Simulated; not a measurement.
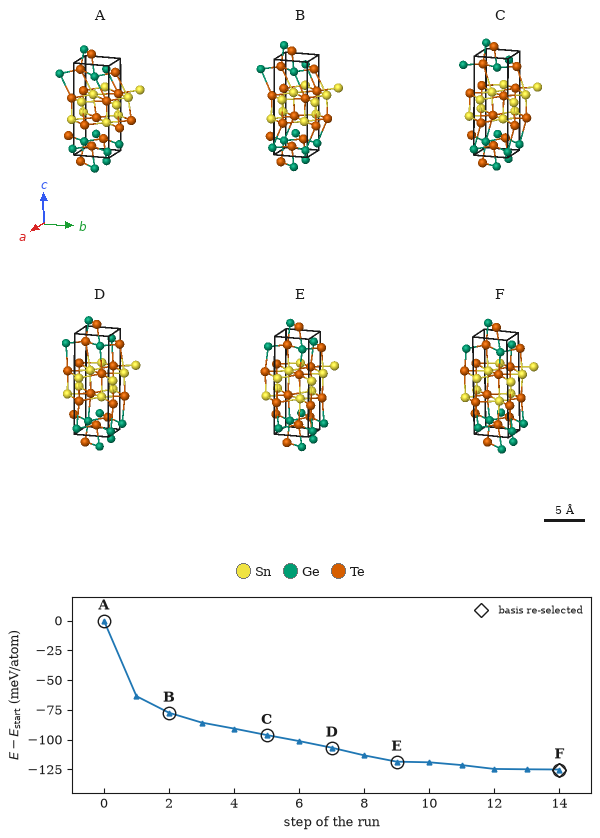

Frames of a relaxation of solid SnGeTe2 (a generated structure, set up in P1) (coarse preliminary run), marked on the history of the run. A ball-and-stick model of the cell of the calculation, seen slightly off an axis.

The calculation used an electronic-structure code, DFT PBE, scalar-relativistic, plane waves, PAW. (plane-wave cutoff 420 eV; k-point mesh 6 × 6 × 2; occupations gaussian; smearing width 0.2 eV; no spin polarisation; cell and atoms relaxed; force threshold 0.025 eV/Å; at most 60 steps)

Q: What happens along the run?

A: The energy falls by 125 meV per atom in 13 accepted moves (14 points after the start). The largest force component goes from 1.7 to 0.01 eV/Å. Pressure: 2.51 GPa at the start and −0.02 GPa at the end. The SCF was repeated once at an unchanged geometry on a basis and grid sized afresh for the cell, which shifted the energy by 0.2 meV per atom at most. The atom that moves furthest relative to the cell is a Te atom (1.16 Å along −b). Largest moves by element: Te 1.16 Å, Ge 1.01 Å, Sn 0.83 Å. Cell: a 4.360 → 4.358 Å (0.0 %), b 4.648 → 4.547 Å (−2.2 %), c 11.910 → 12.568 Å (+5.5 %), α 90.4° → 92.1°, β 89.6° → 90.0°, γ 91.1° → 90.0°. Volume +3.1 %. Near-neighbour distances that change, for instance: Sn–Te 3.755 → 3.063 Å, Ge–Te 3.532 → 2.877 Å, Sn–Te 2.802 → 3.452 Å, Ge–Te 2.916 → 3.458 Å. New bonds form, among them: Ge–Te (3.53 → 2.88 Å), Sn–Te (3.75 → 3.06 Å). Among the angles between lasting bonds that change: Te–Sn–Te 79.9° → 95.9°, Ge–Te–Ge 110.9° → 96.7°, Te–Sn–Te 81.8° → 96.0°. The space group (tolerance 0.01 Å) goes from P1 (No. 1) to Pm (No. 6). The run took 4.9 min on 4 threads of Arm Neoverse V2, on a shared host, peak memory 1 GiB. From step 0 to 2: a Te atom moves most (0.33 Å), volume −0.6 %, energy −77.4 meV per atom. From step 2 to 5: a Ge atom moves most (0.43 Å), volume +7.2 %, energy −18.7 meV per atom. From step 5 to 7: a Ge atom moves most (0.37 Å), volume +0.6 %, energy −10.6 meV per atom. From step 7 to 9: Te atoms move most (0.36 Å), volume −3.2 %, energy −11.8 meV per atom. From step 9 to 14: a Ge atom moves most (0.26 Å), volume −0.7 %, energy −6.6 meV per atom.

```tsv
step	E − E(0), meV/atom	largest force component, eV/Å	pressure, GPa	volume, Å³/atom	note
0	0.00	1.7069	2.51	30.165	
1	-63.49	0.3969	-0.22	30.996	
2	-77.39	0.2351	1.44	29.996	
3	-85.63	0.1414	0.01	31.205	
4	-90.70	0.1246	-0.21	31.821	
5	-96.10	0.1131	-0.13	32.144	
6	-101.20	0.1262	0.01	32.343	
7	-106.74	0.0961	-0.04	32.340	
8	-113.19	0.0943	-0.14	31.976	
9	-118.49	0.2969	-0.21	31.320	
10	-119.02	0.4039	0.63	30.612	
11	-121.37	0.1648	-0.14	31.207	
12	-124.60	0.0856	0.04	31.106	
13	-124.89	0.0101	-0.02	31.111	
14	-125.07	0.0100	-0.02	31.111	same geometry, new basis
```
